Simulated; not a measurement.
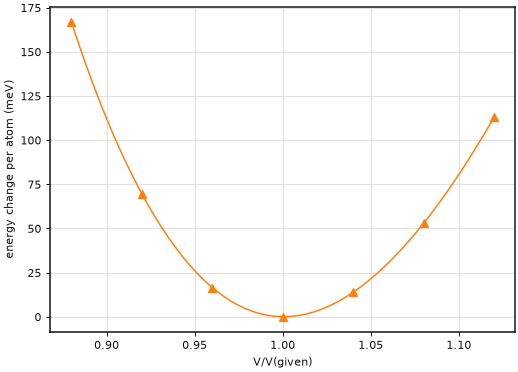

Plotted: energy change per atom against V/V(given).

How it was computed, with an electronic-structure code: plane-wave DFT, scalar-relativistic PAW made under PBE with cores redone for the functional, no dispersion; the given relaxed cell is scaled uniformly, energy at zero smearing counts from the unscaled cell, pressure at the given Fermi-Dirac smearing is positive in compression. Level: revPBE, no spin polarisation.

### For which of these solids was it computed?
A. Nb, Im-3m (No. 229), 18.4 Å³/atom
B. Cs, Im-3m (No. 229), 128.8 Å³/atom
C. In, Im-3m (No. 229), 28.8 Å³/atom

A, Nb: energy change per atom from 0 meV to 167 meV, V0 18.36 Å³/atom, B0 165 GPa. The others give: Cs, energy change per atom from 0.00 meV to 12.14 meV, V0 129.1 Å³/atom, B0 1.67 GPa; In, energy change per atom from 0.00 meV to 47.26 meV, V0 28.64 Å³/atom, B0 30.6 GPa.

Run times: 21 timed runs behind this (revPBE equation of state) took 0.72 to 2 s of wall time each (median 1.6 s), on 2 to 4 threads (processor not recorded). The program was a development build.
